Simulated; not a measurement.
**CrW: density-of-states calculation (part 1 of 2)**

CrW (16 atoms in the cell), computed with DFT r2SCAN, scalar-relativistic, plane waves, PAW, spin-polarised.

The structure was built on a prototype by a generator; it need not be a known phase. It belongs to a series of runs on one base structure; here: elements placed on the bcc lattice with unlike neighbours, relaxed. Figures and captions count atoms from 1; the log counts them from 0 in places.

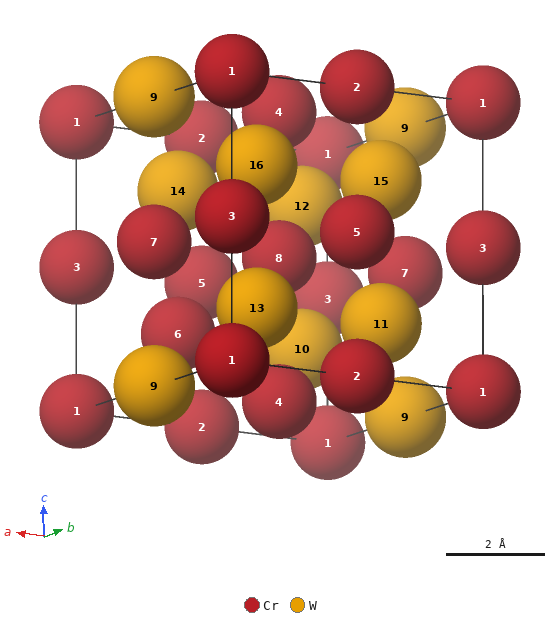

Figure 1. The structure (spheres-only view of the cell of the calculation, seen at an oblique angle; atoms are numbered from 1 in the order of the input). An atom can appear more than once, as a periodic image.

Input file:
```yaml
crystal:
  lattice:
    - [6.063795, -0.002932, 0.003255]
    - [-0.002932, 6.061857, 0.002841]
    - [0.003255, 0.002841, 6.061438]
  atoms:
    - { symbol: Cr, position: [0.9986227659, 0.0004194882, 0.0011369405], spin: -1.16 }
    - { symbol: Cr, position: [0.5006629686, 0.0005480381, 0.0009295949], spin: -1.03 }
    - { symbol: Cr, position: [0.9988453542, 0.0005388307, 0.4991168389], spin: -1.03 }
    - { symbol: Cr, position: [0.5005382861, 0.4985286927, 0.0011330953], spin: -1.16 }
    - { symbol: Cr, position: [0.5007618094, 0.0006605083, 0.4990005091], spin: -0.78 }
    - { symbol: Cr, position: [0.7478824749, 0.2477501531, 0.2519162155], spin: 2.19 }
    - { symbol: Cr, position: [0.9986128263, 0.4985162184, 0.4992406856], spin: -1.16 }
    - { symbol: Cr, position: [0.5006576307, 0.4987302856, 0.4991151205], spin: -1.03 }
    - { symbol: W, position: [0.9978182741, 0.4977018269, 0.001954901], spin: -0.22 }
    - { symbol: W, position: [0.2535161185, 0.2469994612, 0.2526565057], spin: 0.39 }
    - { symbol: W, position: [0.2523676186, 0.7522583688, 0.2526618728], spin: 0.38 }
    - { symbol: W, position: [0.2523667028, 0.2469855457, 0.7473922708], spin: 0.38 }
    - { symbol: W, position: [0.747096054, 0.7533971674, 0.2526793906], spin: 0.39 }
    - { symbol: W, position: [0.7470963906, 0.2469808979, 0.7462705179], spin: 0.39 }
    - { symbol: W, position: [0.252070355, 0.751953266, 0.7476986773], spin: 0.39 }
    - { symbol: W, position: [0.7470942449, 0.7522469392, 0.7474120725], spin: 0.38 }
basis:
  ecutwfc: 500
kpoints:
  mp_grid: { grid: [4, 4, 5] }
hamiltonian:
  xc: r2scan
scf:
  occupations: { method: gaussian, width: 0.1 }
  lower_state_search: "off"
  n_extra_bands: 14
output:
  forces: true
  stress: true
  eigenvalues: true
  populations: true
  dos:
    method: { smearing: { sigma: 0.1, scheme: gaussian } }
    projected: true
    de: 0.02
magnetization:
  spin_polarized: true
```

Hardware: 4 threads of Arm Neoverse V2, 24 GiB of memory available, shared host.

Command:
```bash
dft run input.yaml --threads 4 --pin off --max-ram 9216MiB --backend cpu --events-out ev --progress --plain --runs-dir out
```

The program's output:
```
Warning: the band count 126 (scf.n_extra_bands) hosts the net moment |M| = 2.6800 μB (N_el = 224) but caps the reachable moment at 2·n_bands − N_el = 28.0000 μB, below the 142 bands that the automatic rule leaves for it — a moment growing past the seed, or the majority channel's smearing tail, pins there with fewer empty majority states than that count leaves; raise or omit scf.n_extra_bands unless the cap is intended
scf.n_extra_bands = 14 over 112 filled bands (N_el = 224.0): the run solves 126 bands
Engine: dft, aarch64-unknown-linux-gnu
Pseudopotentials: kind: paw
Pseudopotential: Cr, paw, valence charge 14, recommended cutoff 500 eV (meta_gga), Cr.paw
Pseudopotential: W, paw, valence charge 14, recommended cutoff 500 eV (meta_gga), W.paw
Functional definition: r2SCAN
  parameter k0 = 0.174
  parameter k1 = 0.065
  parameter a1 = 4.9479
  exchange = r2scan_x(k0 = k0, k1 = k1, a1 = a1)
  correlation = r2scan_c
Crystal: 16 atoms, lattice volume = 222.805 Å³
Basis set: ecut = 500 eV, 5671 PW (Γ), exchange–correlation on 180×180×180 points (64 copies of the dense FFT grid, shifted against one another)
Bands: 126, of which v1, the nominal top of the filled ones, is band 112 counted from 1 (111 counted from 0)
Symmetry: 1 space group operations
Space group: P1 (ITA 1), of the structure as read, at distance tolerance 6.1e-5 Å
Magnetic group: BNS 1.1 (UNI 1), of the structure as read, at distance tolerance 6.1e-5 Å
k-points: 42 of 80 (time reversal used)
Non-local potential: Cr, projectors of the file, l = 0: 3, l = 1: 2, l = 2: 3, l = 3: 1
Non-local potential: W, projectors of the file, l = 0: 3, l = 1: 2, l = 2: 2, l = 3: 1
PAW form: soft (Blöchl's): semilocal exchange-correlation on the pseudo side does not see the compensation charge
PAW frozen core: Cr, regenerated for the run's functional (the file was generated under x = pbe(κ = 0.804, μ = 0.2195149727645171), c = pbe(β = 0.06672455060314922))
PAW frozen core: W, regenerated for the run's functional (the file was generated under x = pbe(κ = 0.804, μ = 0.2195149727645171), c = pbe(β = 0.06672455060314922))
PAW one-centre angular grid: Cr, 590 points (default); XC on 160 Gauss nodes
PAW one-centre angular grid: W, 590 points (default); XC on 160 Gauss nodes
Initial density: superposition of atomic densities (chi_scale 0.1, normalization cell)
Starting moments: Σ|m| = 12.46 μB on 16 of 16 sites
Initial wavefunctions: pseudopotential atomic-orbital guess
Functional: x = r2scan, c = r2scan; τ floored in thin density (d = 2e-4 eV/Å³)
SCF iter   1: F=-110016.799750 eV  HF=-110266.217093 eV  |F-HF|=2.49e2  |Δ(HF+E_count)|=         —  Δρ=1.90e-1 (↑1.27e-1 ↓1.90e-1)  dr2=2.76e2  dr2_τ=2.02e0  dr2_m=4.91e0  M=0.314 μB ∫|m|=6.092 μB  β_m=0.30  ethr=3.10e-3  ⟨swp⟩=4.3  Hψ=40334  notcnv=0
preconditioner: auto → Kerker (q_TF=auto, 2.731 Å⁻¹)  [metal: Δε(μ)=0.001 eV  Ē_g=5.106 eV  σ=0.100 eV  W_gap=0.01  n_scr=80 (ndim 8)  ℏωp=24.4 eV  f_vac=0.000  D(μ)=6.36/eV (n_scr^D=32)]
spin=Collinear: Kerker preconditioning applied to the charge; magnetization (m = ρ↑ − ρ↓) channel mixes plain (no charge-response kernel on spin).
SCF iter   2: F=-110215.698656 eV  HF=-110237.977206 eV  |F-HF|=2.23e1  |Δ(HF+E_count)|=    2.82e1  Δρ=6.46e-2 (↑6.46e-2 ↓4.35e-2)  dr2=2.78e1  dr2_τ=1.50e0  dr2_m=5.05e-1  M=-1.261 μB ∫|m|=8.514 μB  β_m=0.30  ethr=3.10e-3  ⟨swp⟩=4.4  Hψ=28009  notcnv=0  defer=434  κ⁻¹=1.0e0(r=1)
SCF iter   3: F=-110228.790607 eV  HF=-110237.901367 eV  |F-HF|=9.11e0  |Δ(HF+E_count)|=   7.58e-2  Δρ=4.23e-2 (↑3.40e-2 ↓4.23e-2)  dr2=1.28e1  dr2_τ=2.12e-1  dr2_m=1.80e-1  M=-1.226 μB ∫|m|=8.822 μB  β_m=0.30  ethr=3.10e-3  ⟨swp⟩=4.5  Hψ=20129  notcnv=0  defer=431  κ⁻¹=5.2e-2(r=2)
SCF iter   4: F=-110236.138822 eV  HF=-110237.360099 eV  |F-HF|=1.22e0  |Δ(HF+E_count)|=   5.41e-1  Δρ=2.42e-2 (↑2.42e-2 ↓2.39e-2)  dr2=3.72e0  dr2_τ=4.30e-2  dr2_m=9.49e-2  M=-1.305 μB ∫|m|=8.885 μB  β_m=0.30  ethr=3.10e-3  ⟨swp⟩=3.9  Hψ=15836  notcnv=0  defer=398  κ⁻¹=7.6e-4(r=3)
SCF iter   5: F=-110234.662983 eV  HF=-110237.452568 eV  |F-HF|=2.79e0  |Δ(HF+E_count)|=   9.25e-2  Δρ=2.00e-2 (↑2.00e-2 ↓1.66e-2)  dr2=3.33e0  dr2_τ=3.03e-2  dr2_m=3.22e-2  M=-1.058 μB ∫|m|=9.235 μB  β_m=0.30  ethr=1.66e-3  ⟨swp⟩=4.3  Hψ=23428  notcnv=0  defer=363  κ⁻¹=3.4e-5(r=4)
SCF iter   6: F=-110236.517645 eV  HF=-110237.289294 eV  |F-HF|=7.72e-1  |Δ(HF+E_count)|=   1.63e-1  Δρ=1.07e-2 (↑8.77e-3 ↓1.07e-2)  dr2=9.35e-1  dr2_τ=2.16e-2  dr2_m=2.35e-2  M=-1.213 μB ∫|m|=9.247 μB  β_m=1.00  ethr=1.49e-3  ⟨swp⟩=3.4  Hψ=17116  notcnv=0  defer=364  κ⁻¹=3.4e-5(r=5)
SCF iter   7: F=-110236.915532 eV  HF=-110237.340136 eV  |F-HF|=4.25e-1  |Δ(HF+E_count)|=   5.08e-2  Δρ=7.86e-3 (↑7.86e-3 ↓5.83e-3)  dr2=4.88e-1  dr2_τ=1.46e-3  dr2_m=7.30e-3  M=-1.213 μB ∫|m|=9.687 μB  β_m=1.00  ethr=4.17e-4  ⟨swp⟩=2.1  Hψ=11956  notcnv=0  defer=377  κ⁻¹=1.1e-5(r=6)
SCF iter   8: F=-110237.257749 eV  HF=-110237.330772 eV  |F-HF|=7.30e-2  |Δ(HF+E_count)|=   9.36e-3  Δρ=4.65e-3 (↑3.03e-3 ↓4.65e-3)  dr2=1.03e-1  dr2_τ=2.46e-3  dr2_m=9.87e-3  M=-1.165 μB ∫|m|=10.040 μB  β_m=1.00  ethr=2.18e-4  ⟨swp⟩=2.6  Hψ=15035  notcnv=0  defer=379  κ⁻¹=2.2e-6(r=7)
SCF iter   9: F=-110237.324417 eV  HF=-110237.328263 eV  |F-HF|=3.85e-3  |Δ(HF+E_count)|=   2.51e-3  Δρ=2.47e-3 (↑1.45e-3 ↓2.47e-3)  dr2=2.22e-2  dr2_τ=3.68e-4  dr2_m=3.59e-3  M=-1.174 μB ∫|m|=10.280 μB  β_m=1.00  ethr=4.59e-5  ⟨swp⟩=2.0  Hψ=12309  notcnv=0  defer=370  κ⁻¹=6.6e-7(r=8)
SCF iter  10: F=-110237.345378 eV  HF=-110237.332543 eV  |F-HF|=1.28e-2  |Δ(HF+E_count)|=   4.28e-3  Δρ=1.19e-3 (↑7.94e-4 ↓1.19e-3)  dr2=7.08e-4  dr2_τ=1.05e-4  dr2_m=1.94e-3  M=-1.196 μB ∫|m|=10.465 μB  β_m=1.00  ethr=9.90e-6  ⟨swp⟩=2.0  Hψ=13821  notcnv=0  defer=370  κ⁻¹=2.8e-6(r=8)
SCF iter  11: F=-110237.347521 eV  HF=-110237.338240 eV  |F-HF|=9.28e-3  |Δ(HF+E_count)|=   5.70e-3  Δρ=1.12e-3 (↑1.12e-3 ↓6.48e-4)  dr2=2.43e-3  dr2_τ=6.90e-5  dr2_m=1.34e-3  M=-1.213 μB ∫|m|=10.624 μB  β_m=1.20  ethr=3.16e-7  ⟨swp⟩=3.0  Hψ=21441  notcnv=0  defer=370
Mixer restart at iter 11: flushing history
spin-set hold released at iteration 11 (site moments contracting): the magnetisation degrees of freedom join the quasi-Newton model from the next iteration; the mixer history was flushed
SCF iter  12: F=-110237.351951 eV  HF=-110237.342222 eV  |F-HF|=9.73e-3  |Δ(HF+E_count)|=   3.98e-3  Δρ=7.50e-4 (↑7.50e-4 ↓6.91e-4)  dr2=1.54e-4  dr2_τ=5.38e-5  dr2_m=1.03e-3  M=-1.223 μB ∫|m|=10.788 μB  β_m=1.20  ethr=3.16e-7  ⟨swp⟩=2.6  Hψ=19432  notcnv=0  defer=370  κ⁻¹=1.0e0(r=1)
SCF iter  13: F=-110237.354096 eV  HF=-110237.346042 eV  |F-HF|=8.05e-3  |Δ(HF+E_count)|=   3.82e-3  Δρ=6.87e-4 (↑6.87e-4 ↓4.99e-4)  dr2=4.06e-4  dr2_τ=3.43e-5  dr2_m=6.92e-4  M=-1.234 μB ∫|m|=10.934 μB  β_m=1.20  ethr=6.87e-8  ⟨swp⟩=3.0  Hψ=22875  notcnv=0  defer=370  κ⁻¹=3.5e-2(r=2)
SCF iter  14: F=-110237.359821 eV  HF=-110237.355994 eV  |F-HF|=3.83e-3  |Δ(HF+E_count)|=   9.95e-3  Δρ=4.08e-4 (↑3.60e-4 ↓4.08e-4)  dr2=3.31e-4  dr2_τ=1.12e-5  dr2_m=2.61e-4  M=-1.268 μB ∫|m|=11.381 μB  β_m=1.20  ethr=6.87e-8  ⟨swp⟩=4.1  Hψ=25281  notcnv=0  defer=375  κ⁻¹=2.2e-2(r=3)
SCF iter  15: F=-110237.361458 eV  HF=-110237.358793 eV  |F-HF|=2.66e-3  |Δ(HF+E_count)|=   2.80e-3  Δρ=3.44e-4 (↑3.36e-4 ↓3.44e-4)  dr2=2.77e-4  dr2_τ=8.22e-6  dr2_m=1.89e-4  M=-1.280 μB ∫|m|=11.544 μB  β_m=1.20  ethr=6.87e-8  ⟨swp⟩=3.0  Hψ=22985  notcnv=0  defer=374  κ⁻¹=1.1e-3(r=4)
SCF iter  16: F=-110237.364558 eV  HF=-110237.364075 eV  |F-HF|=4.83e-4  |Δ(HF+E_count)|=   5.28e-3  Δρ=2.63e-4 (↑1.74e-4 ↓2.63e-4)  dr2=2.40e-4  dr2_τ=3.47e-6  dr2_m=4.90e-5  M=-1.321 μB ∫|m|=12.033 μB  β_m=1.20  ethr=6.87e-8  ⟨swp⟩=4.0  Hψ=25253  notcnv=0  defer=378  κ⁻¹=1.1e-3(r=5)
SCF iter  17: F=-110237.364651 eV  HF=-110237.363639 eV  |F-HF|=1.01e-3  |Δ(HF+E_count)|=   4.36e-4  Δρ=1.37e-4 (↑1.35e-4 ↓1.37e-4)  dr2=7.83e-5  dr2_τ=1.14e-6  dr2_m=1.78e-5  M=-1.379 μB ∫|m|=12.729 μB  β_m=1.20  ethr=6.87e-8  ⟨swp⟩=4.5  Hψ=27570  notcnv=0  defer=379  κ⁻¹=9.0e-4(r=6)
SCF iter  18: F=-110237.365133 eV  HF=-110237.364998 eV  |F-HF|=1.36e-4  |Δ(HF+E_count)|=   1.36e-3  Δρ=6.65e-5 (↑6.33e-5 ↓6.65e-5)  dr2=2.67e-5  dr2_τ=6.01e-7  dr2_m=5.80e-7  M=-1.362 μB ∫|m|=12.514 μB  β_m=1.20  ethr=3.50e-8  ⟨swp⟩=3.3  Hψ=24655  notcnv=0  defer=386  κ⁻¹=8.6e-4(r=7)
SCF iter  19: F=-110237.365207 eV  HF=-110237.365164 eV  |F-HF|=4.24e-5  |Δ(HF+E_count)|=   1.67e-4  Δρ=4.97e-5 (↑4.97e-5 ↓4.01e-5)  dr2=2.02e-5  dr2_τ=1.96e-7  dr2_m=4.38e-7  M=-1.347 μB ∫|m|=12.338 μB  β_m=1.20  ethr=1.19e-8  ⟨swp⟩=3.9  Hψ=24561  notcnv=0  defer=387  κ⁻¹=2.6e-4(r=8)
SCF iter  20: F=-110237.365231 eV  HF=-110237.365209 eV  |F-HF|=2.19e-5  |Δ(HF+E_count)|=   4.44e-5  Δρ=2.03e-5 (↑2.03e-5 ↓1.74e-5)  dr2=4.07e-6  dr2_τ=3.43e-8  dr2_m=4.04e-8  M=-1.348 μB ∫|m|=12.361 μB  β_m=1.20  ethr=9.01e-9  ⟨swp⟩=2.3  Hψ=18737  notcnv=0  defer=386  κ⁻¹=8.2e-4(r=8)
SCF iter  21: F=-110237.365240 eV  HF=-110237.365235 eV  |F-HF|=4.82e-6  |Δ(HF+E_count)|=   2.61e-5  Δρ=1.32e-5 (↑1.32e-5 ↓9.07e-6)  dr2=1.54e-6  dr2_τ=1.06e-8  dr2_m=2.92e-8  M=-1.350 μB ∫|m|=12.380 μB  β_m=1.20  ethr=1.81e-9  ⟨swp⟩=3.0  Hψ=21962  notcnv=0  defer=386  κ⁻¹=1.1e-3(r=8)
SCF iter  22: F=-110237.365244 eV  HF=-110237.365243 eV  |F-HF|=4.22e-7  |Δ(HF+E_count)|=   8.31e-6  Δρ=5.14e-6 (↑4.79e-6 ↓5.14e-6)  dr2=1.84e-7  dr2_τ=2.05e-9  dr2_m=1.20e-8  M=-1.352 μB ∫|m|=12.407 μB  β_m=1.20  ethr=6.89e-10  ⟨swp⟩=3.2  Hψ=23627  notcnv=0  defer=386  κ⁻¹=2.7e-4(r=8)
SCF iter  23: F=-110237.365243 eV  HF=-110237.365242 eV  |F-HF|=1.44e-6  |Δ(HF+E_count)|=   1.53e-6  Δρ=5.84e-6 (↑5.84e-6 ↓3.34e-6)  dr2=1.31e-7  dr2_τ=2.06e-9  dr2_m=1.27e-8  M=-1.353 μB ∫|m|=12.414 μB  β_m=1.20  ethr=4.46e-11  ⟨swp⟩=12.8  Hψ=51028  notcnv=0  κ⁻¹=6.0e-5(r=8)
SCF iter  24: F=-110237.365244 eV  HF=-110237.365244 eV  |F-HF|=9.39e-8  |Δ(HF+E_count)|=   2.14e-6  Δρ=2.92e-6 (↑2.92e-6 ↓2.63e-6)  dr2=5.25e-8  dr2_τ=6.99e-10  dr2_m=3.86e-9  M=-1.352 μB ∫|m|=12.404 μB  β_m=1.20  ethr=4.46e-11  ⟨swp⟩=6.0  Hψ=42120  notcnv=0  κ⁻¹=1.3e-5(r=8)
SCF iter  25: F=-110237.365244 eV  HF=-110237.365244 eV  |F-HF|=7.86e-10  |Δ(HF+E_count)|=   1.32e-7  Δρ=1.57e-6 (↑1.47e-6 ↓1.57e-6)  dr2=2.36e-8  dr2_τ=1.74e-10  dr2_m=9.84e-10  M=-1.352 μB ∫|m|=12.403 μB  ethr=2.35e-11  ⟨swp⟩=4.1  Hψ=33185  notcnv=0
SCF 1 converged in 25 iterations: F = -110237.365244 eV  dr2 = 2.36e-8
  greatest PAW one-centre occupation: 1.000 electrons in one spin orbital (limit 2), on the Cr atom at site 7 (counted from 0), in its partial waves of l = 0
```

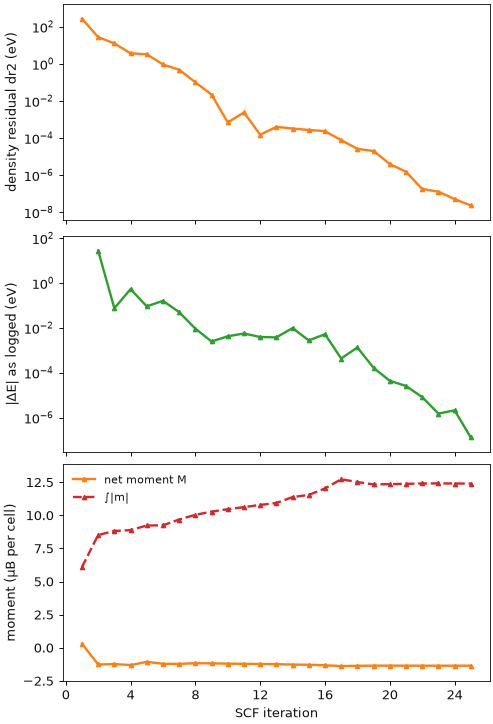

Figure 2. Convergence of the self-consistent field: density residual dr2, size of the energy change and magnetic moment against the SCF iteration. The residual falls unevenly and jumps up by a factor of two or more 2 times on the way down. The net moment goes from 0.3 to −1.4 μB per cell.

```
this state was not tested for a lower state beside it, because the mixer in use, unlike msr1, does not test its closes by its own steps (another_mixer; see scf.mixing.algorithm and scf.lower_state_search)
SCF converged after 25 iterations
Magnetization: -1.3517 μB (111.3242 up, 112.6758 down)
Absolute magnetization: 12.4032 μB (∫|ρ↑−ρ↓|, with the PAW one-centre terms)
Spin contamination: 2.3610 ħ² per cell (⟨S²⟩ above its minimum at these occupations)
Per-site moments (μB) at R_I (Å): [(-0.9839338649406264, 1.0815018426728682), (-0.8814889213717712, 1.0764341970104752), (-0.8743441473121096, 1.0764682013327773), (-0.9835501606626406, 1.081677887189246), (-0.7761770958719573, 1.0685895465298427), (2.0059864663209157, 1.0692143086286452), (-0.9882877685593533, 1.0815370371922766), (-0.8741578531242565, 1.0765198351747305), (-0.22987017996003237, 1.0815524911075975), (0.3531311702947303, 1.0687018830926795), (0.35820442775746614, 1.07331255454552), (0.3534903921018109, 1.073202603590418), (0.3532707072440724, 1.0685895465298427), (0.3528600042389485, 1.068674274981214), (0.38970534613670643, 1.0761408733894475), (0.3534791681993586, 1.0733646404456012)]
Free energy (F): -110237.365244 eV
Harris-Foulkes:  -110237.365244 eV  (|F-HF|=7.86e-10)
Internal energy: -110237.327973 eV  (E = F + TS)
E sigma→0 (E₀):  -110237.346608 eV
Entropy (-TS):   -0.037271 eV (-2.329 meV/atom)
Fermi energy:    20.732514 eV
```

The r2SCAN single point behind this (16 atoms in its input) took 7.1 min on 4 threads of Arm Neoverse V2. The machine was shared with other jobs. The program was a development build.
